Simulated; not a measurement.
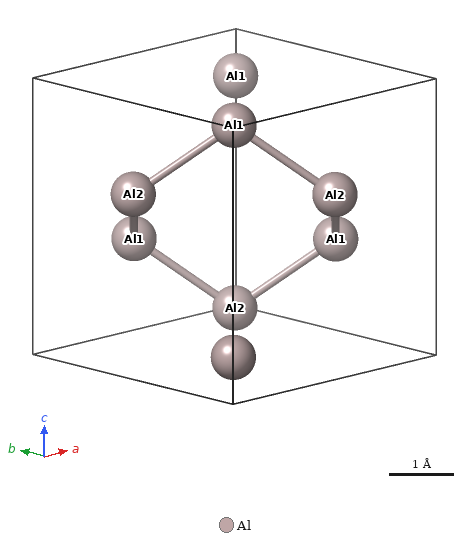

The structure (ball-and-stick view of the cell 4 times as large as that of the calculation, set on its symmetry axes, seen at an oblique angle; atoms are numbered from 1 in the order of the input). Near neighbours in the crystal (not all of them lie inside the picture): Al has 4 Al at 1.93 Å.

**Al: band-structure calculation (part 1 of 2)**

Al (Fd-3m, 2 atoms in the cell), computed with DFT, PBE, PAW with the program's default frozen-core files, scalar-relativistic, no spin polarisation.

Its volume is 0.40 times that of the source entry. It belongs to a series of runs on one base structure; here: volume scaled by 0.4, PAW files. Figures and captions count atoms from 1; the log counts them from 0 in places.

**What the program printed**
```
Engine: dft, x86_64-unknown-linux-gnu
Pseudopotentials: kind: paw
Pseudopotential: Al, paw, valence charge 3, recommended cutoff 420 eV (normal), Al.paw
Functional definition: PBE
  parameter kappa = 0.804
  parameter beta = 0.06672455060314922
  exchange = pbe_x(kappa = kappa, mu = beta*pi^2/3)
  correlation = pbe_c(beta = beta)
Crystal: 2 atoms, lattice volume = 22.144 Å³
Basis set: ecut = 420 eV, 411 PW (Γ), exchange–correlation on 48×48×48 points (8 copies of the dense FFT grid, shifted against one another)
Bands: 7, of which v1, the nominal top of the filled ones, is band 3 counted from 1 (2 counted from 0)
Symmetry: 48 space group operations
Space group: Fd-3m (ITA 227), of the structure as read, at distance tolerance 2.8e-5 Å
k-points: 72 of 1728
Non-local potential: Al, projectors of the file, l = 0: 2, l = 1: 2, l = 2: 1
PAW form: soft (Blöchl's): semilocal exchange-correlation on the pseudo side does not see the compensation charge
PAW one-centre angular grid: Al, 110 points (default); XC on 64 Gauss nodes
Initial density: superposition of atomic densities (neutral atoms: chi_scale 0, normalization atom), corrected by the library's trained network
Initial wavefunctions: pseudopotential atomic-orbital guess
Functional: x = pbe(κ = 0.804, μ = 0.2195149727645171), c = pbe(β = 0.06672455060314922)
SCF iter   1: F=—  HF=-1064.006296 eV  |F-HF|=—  |Δ(HF+E_count)|=         —  Δρ=2.60e-3  dr2=7.07e-4  ethr=1.77e-3  ⟨swp⟩=5.6  Hψ=4647  notcnv=0
preconditioner: auto → none  [metal: Δε(μ)=0.034 eV  Ē_g=10.533 eV  σ=0.050 eV  W_gap=0.17  n_scr=0 (ndim 8)  ℏωp=19.3 eV  f_vac=0.000  D(μ)=0.55/eV (n_scr^D=0)]
SCF iter   2: F=—  HF=-1064.006472 eV  |F-HF|=—  |Δ(HF+E_count)|=   1.76e-4  Δρ=1.27e-3  dr2=1.41e-4  ethr=1.18e-5  ⟨swp⟩=1.7  Hψ=1168  notcnv=0  defer=4
SCF iter   3: F=—  HF=-1064.006560 eV  |F-HF|=—  |Δ(HF+E_count)|=   8.86e-5  Δρ=5.93e-5  dr2=2.54e-7  ethr=2.35e-6  ⟨swp⟩=2.0  Hψ=689  notcnv=0  defer=4
SCF iter   4: F=—  HF=-1064.006588 eV  |F-HF|=—  |Δ(HF+E_count)|=   2.80e-5  Δρ=3.31e-6  dr2=6.76e-10  ethr=4.24e-9  ⟨swp⟩=2.3  Hψ=710  notcnv=0  defer=4
iter 5 did not close the SCF: its close was put off for the readings that it lacked (scf_convergence_deferred on its scf_iter line)
SCF iter   5: F=-1064.006588 eV  HF=-1064.006588 eV  |F-HF|=5.43e-11  |Δ(HF+E_count)|=  4.64e-10  Δρ=8.05e-7  dr2=5.10e-11  ethr=1.13e-11  ⟨swp⟩=2.8  Hψ=696  notcnv=0  defer=4
SCF iter   6: F=-1064.006588 eV  HF=-1064.006588 eV  |F-HF|=4.55e-13  |Δ(HF+E_count)|=  5.98e-11  Δρ=1.94e-8  dr2=2.52e-14  ethr=1.00e-12  ⟨swp⟩=5.0  Hψ=2448  notcnv=0
SCF 1 converged in 6 iterations: F = -1064.006588 eV  dr2 = 2.52e-14
  greatest PAW one-centre occupation: 0.660 electrons in one spin orbital (limit 2), on the Al atom at site 1 (counted from 0), in its partial waves of l = 0
NSCF: frozen V_eff on 57 k-points
SCF converged after 6 iterations
Free energy (F): -1064.006588 eV
Harris-Foulkes:  -1064.006588 eV  (|F-HF|=4.55e-13)
Internal energy: -1064.002082 eV  (E = F + TS)
E sigma→0 (E₀):  -1064.004335 eV
Entropy (-TS):   -0.004506 eV (-2.253 meV/atom)
Fermi energy:    12.108177 eV
--- Per-component energies (eV) ---
  E_band       = 42.033473
  E_kinetic    = 63.800129
  E_local      = 19.711705  (includes V_loc(G=0)·N_el)
  E_nonlocal   = 33.899647
  E_hartree    = 1.211665
  E_xc         = -86.022868
  E_vxc        = -65.892386  (∫ρ·V_xc dr)
  E_paw        = -939.991258  (= ΣΔE_a)
  E_vpaw       = -11.908944  (= ΣTr[D̂ρ^β])
  E_aug_tail   = -0.000008  (compensation charges beyond the density's cutoff)
  E_ewald      = -156.611093
  E_smearing   = -0.004506  (= −TS)
  E_closure    = 0.000000  (closes the sum)
  Σ components = -1064.006588   (vs F -1064.006588, Δ=0.00e0)
--- Forces (eV/Å), atoms counted from 1 ---
  atom   1  Al    -0.00000000    -0.00000000    -0.00000000
  atom   2  Al    -0.00000000     0.00000000    -0.00000000
  max |Σ_I F_I| component: 2.31e-17 eV/Å
--- Stress (GPa, compression-positive) ---
      187.300128       0.000000       0.000000
       -0.000000     187.300128      -0.000000
        0.000000      -0.000000     187.300128
  P = ⅓ Tr σ = 187.3001 GPa (1873.001 kbar)
--- Band table (eV; the first three rows and the last of 72) ---
  k-point 0: bands = ["-1.3654", "16.3641", "16.3641", "16.3641", "17.8375", "17.8375", "17.8375"]
  k-point 1: bands = ["-1.2118", "14.8574", "16.0035", "16.0035", "18.3769", "18.3769", "18.6921"]
  k-point 2: bands = ["-0.7531", "12.5514", "15.4968", "15.4968", "19.0456", "19.0456", "19.3117"]
  k-point 71: bands = ["7.0527", "7.0527", "7.7390", "7.7390", "19.3059", "19.3059", "21.3673"]
--- Löwdin populations: 2 sites ---
  site symbol       q [e]
     0     Al      2.9629
     1     Al      2.9629
  spilling = 0.012372 (of n_electrons = 6.000000)
```

**File bands.tsv**
```
# k_distance	band_0	band_1	band_2	band_3	band_4	band_5	band_6
# fermi_ev = 12.108177
# lock_threshold_ev = 1e-6
# [0, 0, 0] at k_distance = 0.000000
# [0.5, 0, 0.5] at k_distance = 1.409540
# [0.625, 0.25, 0.625] at k_distance = 1.907888
# [0.375, 0.375, 0.75] at k_distance = 2.771051
# [0, 0, 0] at k_distance = 4.266094
# [0.5, 0.5, 0.5] at k_distance = 5.486791
# [0.5, 0.25, 0.75] at k_distance = 6.483487
# [0.5, 0, 0.5] at k_distance = 7.188256
# levels_relative_to = fermi_ev
# free_energy_ev = -1064.006588
# largest_residual_norms_ev = 4.818e-4 2.411e-3 5.333e-3 9.920e-3 1.487e-3 1.658e-2 1.187e-2
0.000000	-13.473530	4.255889	4.255889	4.255889	5.729297	5.729297	5.729297
0.176192	-13.358342	3.487758	3.487758	4.043850	5.464125	6.637448	6.637448
0.352385	-13.013723	2.412627	2.412627	3.471511	4.805875	6.808856	8.119135
0.528577	-12.442490	1.453601	1.453601	2.593571	3.993112	4.755613	9.707177
0.704770	-11.649243	0.656561	0.656561	1.193426	3.195489	3.203986	11.287421
0.880962	-10.640373	-0.721821	0.032781	0.032781	2.337687	2.506334	12.425263
1.057155	-9.423855	-2.724994	-0.413943	-0.413943	1.826983	1.975888	13.680528
1.233347	-8.009422	-4.639299	-0.682048	-0.682048	1.550732	1.631443	15.119351
1.409540	-6.409239	-6.409239	-0.771458	-0.771458	1.487372	1.487372	15.557114
1.471833	-6.396525	-6.396076	-1.016256	-0.760187	1.500751	1.750087	15.309070
1.534127	-6.358520	-6.356605	-1.561123	-0.726378	1.540847	2.348559	14.810313
1.596420	-6.295685	-6.290873	-2.204785	-0.670046	1.607554	3.081241	14.249676
1.658714	-6.209071	-6.198986	-2.873129	-0.591083	1.700678	3.873140	13.675680
1.721007	-6.101174	-6.081065	-3.538185	-0.489838	1.819869	4.695723	13.103457
1.783301	-5.978683	-5.937275	-4.182336	-0.366200	1.964791	5.534278	12.540259
1.845594	-5.867264	-5.767856	-4.774880	-0.220261	2.134973	6.376379	11.990148
1.907888	-5.901959	-5.572982	-5.177875	-0.052148	2.329861	7.207488	11.455872
2.015783	-6.110638	-5.618532	-4.914892	-0.418459	2.942349	7.626337	10.900909
2.123678	-6.300206	-5.781821	-4.329260	-1.198111	4.067234	8.003379	9.914095
2.231574	-6.417438	-5.889857	-3.657102	-2.024685	5.304950	7.937271	9.143136
2.339469	-6.456838	-5.926579	-3.091386	-2.645729	6.178321	7.297270	9.091501
2.447365	-6.417438	-5.889857	-3.657102	-2.024685	5.304950	7.937271	9.143136
2.555260	-6.300206	-5.781821	-4.329260	-1.198111	4.067234	8.003379	9.914095
2.663156	-6.110638	-5.618532	-4.914892	-0.418459	2.942349	7.626337	10.900909
2.771051	-5.901959	-5.572982	-5.177875	-0.052148	2.329861	7.207488	11.455872
2.957931	-7.384040	-4.838841	-4.734937	0.583028	3.055483	9.354064	9.966949
3.144812	-8.942043	-3.888893	-3.793346	1.405201	3.971317	8.678469	9.644998
3.331692	-10.297342	-2.737869	-2.630176	2.385834	5.037616	7.632432	8.445600
3.518572	-11.425768	-1.407159	-1.280552	3.430930	6.186225	6.921473	7.465332
3.705453	-12.315073	0.071313	0.216267	4.225673	6.704404	6.840145	7.264291
3.892333	-12.956545	1.646001	1.794379	4.402243	6.162032	7.305367	7.602349
4.079213	-13.343963	3.216480	3.321373	4.308687	5.837371	6.411801	6.620337
4.266094	-13.473530	4.255889	4.255889	4.255889	5.729297	5.729297	5.729297
4.418681	-13.387129	3.271997	4.025980	4.025980	6.063718	6.063718	6.340523
4.571268	-13.128513	1.620987	3.629103	3.629103	6.696211	6.696211	6.963050
4.723855	-12.699449	-0.150756	3.283540	3.283540	6.894997	6.894998	7.284524
4.876443	-12.102875	-1.917418	3.038325	3.038325	6.338762	6.338764	7.437249
5.029030	-11.343145	-3.620148	2.900637	2.900637	5.660789	5.660789	7.540467
5.181617	-10.426864	-5.223966	2.858303	2.858303	5.078588	5.078588	7.651190
5.334204	-9.369258	-6.698810	2.876779	2.876779	4.674926	4.674926	7.764433
5.486791	-8.428886	-7.779038	2.896011	2.896011	4.525992	4.525992	7.818114
5.611378	-8.372904	-7.727089	2.340760	2.523178	4.609374	4.883899	8.084740
5.735965	-8.205342	-7.571375	1.297950	1.647890	4.789612	5.404390	8.778466
5.860552	-7.927384	-7.312201	0.160811	0.576322	5.032124	5.869184	9.562879
5.985139	-7.541087	-6.950357	-0.972867	-0.537534	5.343273	6.330153	9.893835
6.109726	-7.049428	-6.487288	-2.064467	-1.623216	5.726507	6.818235	9.595459
6.234313	-6.456838	-5.926579	-3.091386	-2.645729	6.178321	7.297270	9.091501
6.358900	-5.772207	-5.285939	-4.025185	-3.582756	6.684301	7.520038	8.858589
6.483487	-5.055454	-5.055454	-4.369225	-4.369225	7.197762	7.197762	9.259132
6.571583	-5.224287	-5.224287	-4.152411	-4.152411	6.751787	6.751787	9.725880
6.659679	-5.507178	-5.507178	-3.726468	-3.726468	5.898118	5.898118	10.639162
6.747775	-5.773484	-5.773484	-3.224265	-3.224265	4.974420	4.974420	11.655487
6.835871	-5.999076	-5.999076	-2.674791	-2.674791	4.061071	4.061071	12.683226
6.923968	-6.177409	-6.177409	-2.095059	-2.095059	3.191009	3.191009	13.672139
7.012064	-6.305900	-6.305900	-1.513357	-1.513357	2.399078	2.399078	14.564530
7.100160	-6.383363	-6.383363	-1.004713	-1.004713	1.763175	1.763175	15.261389
7.188256	-6.409239	-6.409239	-0.771458	-0.771458	1.487372	1.487372	15.557114
```

**File dos.tsv**
```
# E-E_F[eV]	g_bin_mean(E)[states/eV]	N(E)
# format = dft-dos/2
# fermi_ev = 12.108177
# fermi_mp_grid = 12 12 12
# fermi_mp_shift = 0 0 0
# tetrahedron_fermi_ev = 12.027849
# g_bin_mean(E): the states in a bin one row spacing wide, centred on E, divided by that spacing. States that the method places at a single energy (under output.dos.method: tetrahedron, those of a tetrahedron whose four corners have one energy) are counted whole in the row whose bin holds that energy (on the edge of two bins, in the lower row). The sum of g_bin_mean over a run of rows, times the row spacing, is the number of states from half a spacing under the first of them to half a spacing over the last (a plain sum, not the trapezoid rule).
-14.000000	0.000000e0	0.000000e0
-13.800000	0.000000e0	0.000000e0
-13.600000	0.000000e0	0.000000e0
-13.400000	2.371406e-2	3.814873e-4
-13.200000	7.126290e-2	1.100306e-2
-13.000000	1.049576e-1	2.891024e-2
-12.800000	1.227027e-1	5.171168e-2
-12.600000	1.454495e-1	7.848291e-2
-12.400000	1.619429e-1	1.094770e-1
-12.200000	1.753937e-1	1.431964e-1
-12.000000	1.912160e-1	1.797793e-1
-11.800000	2.073072e-1	2.197323e-1
-11.600000	2.178318e-1	2.622857e-1
-11.400000	2.295474e-1	3.070138e-1
-11.200000	2.419395e-1	3.541300e-1
-11.000000	2.553883e-1	4.038500e-1
-10.800000	2.663846e-1	4.561335e-1
-10.600000	2.756891e-1	5.103386e-1
-10.400000	2.860620e-1	5.664802e-1
-10.200000	2.969505e-1	6.247795e-1
-10.000000	3.082257e-1	6.852775e-1
-9.800000	3.195156e-1	7.481009e-1
-9.600000	3.288657e-1	8.129356e-1
-9.400000	3.389561e-1	8.797067e-1
-9.200000	3.509663e-1	9.486063e-1
-9.000000	3.695710e-1	1.020380e0
-8.800000	4.032208e-1	1.097239e0
-8.600000	4.359909e-1	1.182682e0
-8.400000	4.129083e-1	1.267355e0
-8.200000	4.190815e-1	1.349740e0
-8.000000	4.019199e-1	1.433836e0
-7.800000	3.397242e-1	1.507246e0
-7.600000	3.339011e-1	1.573711e0
-7.400000	3.573364e-1	1.641498e0
-7.200000	4.316639e-1	1.720877e0
-7.000000	4.360220e-1	1.809041e0
-6.800000	4.475305e-1	1.896205e0
-6.600000	4.800923e-1	1.990013e0
-6.400000	4.598631e-1	2.084587e0
-6.200000	4.267866e-1	2.173384e0
-6.000000	3.962819e-1	2.255394e0
-5.800000	4.045399e-1	2.333467e0
-5.600000	5.161896e-1	2.422880e0
-5.400000	6.203919e-1	2.540624e0
-5.200000	5.942817e-1	2.663227e0
-5.000000	5.491386e-1	2.779504e0
-4.800000	4.644543e-1	2.878496e0
-4.600000	4.725251e-1	2.971420e0
-4.400000	4.915755e-1	3.066147e0
-4.200000	5.602231e-1	3.172171e0
-4.000000	5.788227e-1	3.286235e0
-3.800000	5.902124e-1	3.403992e0
-3.600000	5.937388e-1	3.521087e0
-3.400000	5.993698e-1	3.642932e0
```

Run time: the run behind this (2 atoms in its input) took 0.81 s (wall time) on one thread of Intel Xeon 6975P-C (Granite Rapids), with a peak memory of 0.3 GiB. Command: `dft run input.yaml --threads 1 --pin off --max-ram 2048MiB --backend cpu --events-out ev --progress --plain --runs-dir out`. The host was shared with other jobs. The program was a development build.
